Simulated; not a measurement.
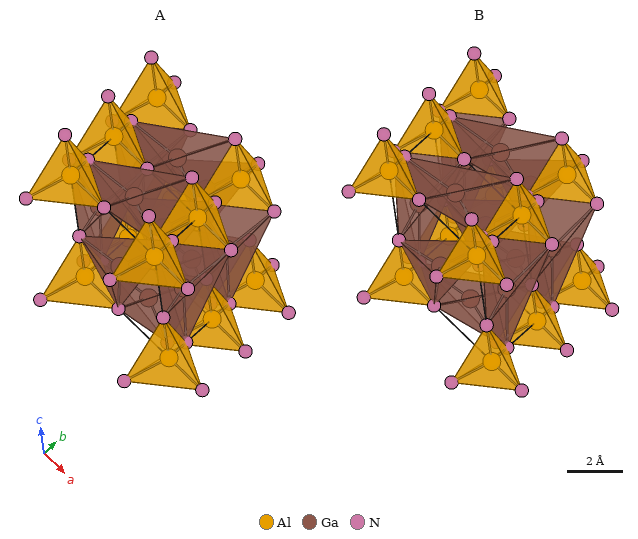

Two geometries of a crystal of AlGa3N4 (built on the NbTl3S4-217 type type), drawn at one scale. One is the start of a relaxation, the other its converged end. Style: polyhedral. Shown: the cell of the calculation, repeated 1 × 2 × 1 with one cell outlined, slightly off an axis.

All numbers below come from an electronic-structure code, DFT, PBEsol, plane waves, PAW. Settings: plane-wave cutoff 420 eV; k-point mesh 6 × 6 × 6; occupations fermi dirac; smearing width 0.03 eV; no spin polarisation; cell and atoms relaxed; force threshold 0.01 eV/Å; at most 120 steps.

Q: Which geometry has the lower energy?

A: Structure A is the relaxed one. The largest moves relative to the cell, 0.26 Å, are those of N atoms. Al and Ga stay in place. Cell: a = b = c 4.878 → 4.666 Å (−4.3 %). Volume −12.5 %. Some distances before and after: Al–N 1.669 → 1.855 Å, Ga–N 2.300 → 2.220 Å. Among the angles between lasting bonds that change: N–Ga–N 72.7° → 86.0°, N–Ga–N 130.5° → 122.3°, Al–N–Ga 88.9° → 82.2°. The space group stays I-43m (No. 217). The energy falls by 384 meV per atom in 6 accepted moves (8 points after the start). The largest force component goes from 3.8 to 0.00063 eV/Å. The pressure goes from 3.74 to 0.01 GPa. At 2 points the geometry stayed and the basis and grid were re-selected for the new cell (energy shift of 2.5 meV per atom at most each time).

The PBEsol relaxation behind this (8 atoms in its input) took 15 s (wall time) on 4 threads of Arm Neoverse V1, with a peak memory of 0.39 GiB. Command: `dft run input.yaml --threads 4 --pin off --max-ram 4608MiB --backend cpu --events-out ev --progress --plain --runs-dir out`. The host was shared, so the time is rough. The program was a development build.
